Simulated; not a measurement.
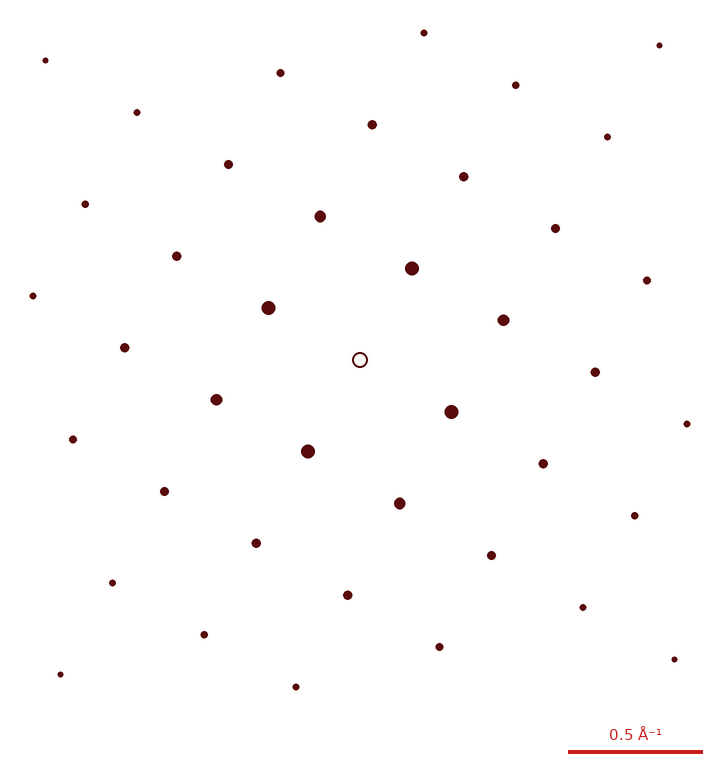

Simulated selected-area electron diffraction pattern (200 kV, kinematic approximation, thin crystal, B = 0.5 Å² for all atoms).

Phase: Sb, space group Fd-3m (No. 227), a = 7.16 Å. Structure: the input geometry of an electronic-structure calculation (not necessarily at equilibrium); the starting structure was generated, so it need not be a known form of this composition.

Question: Determine the zone axis from the geometry of the pattern.

Answer: The spots form a square net with both shortest vectors at d = 2.53 Å, 90.0° apart. They index as 2 -2 0 and 2 2 0, so the zone axis is [001] (or an equivalent direction of <001>).

Question: Which reflections of this zone are missing, and why?

Answer: The lattice centring (F) removes all reflections that break h + k = 2n, h + l = 2n; a glide plane extinguishes reflections such as 2 -4 0, 2 4 0, 4 -2 0; a screw axis and a glide plane both extinguish reflections such as 0 2 0, 2 0 0, 0 6 0.

Question: List the strongest reflections.

Answer: Strongest reflections with d > 0.80 Å, one of each family (|F|² from tabulated Gaussian fits of the electron scattering factors, times a small damping for the curvature of the Ewald sphere):

| hkl | d (Å) | I (strongest = 100) |
| --- | --- | --- |
| 2 2 0 | 2.532 | 100 |
| 4 0 0 | 1.790 | 51 |
| 4 4 0 | 1.266 | 23 |
| 6 2 0 | 1.132 | 17 |
| 8 0 0 | 0.895 | 8 |
| 6 6 0 | 0.844 | 7 |

Time and hardware: the calculation behind this (2 atoms in its input) took 3.1 s (wall time) on 2 threads of Arm Neoverse V1. The host was shared with other jobs. The program was a development build.
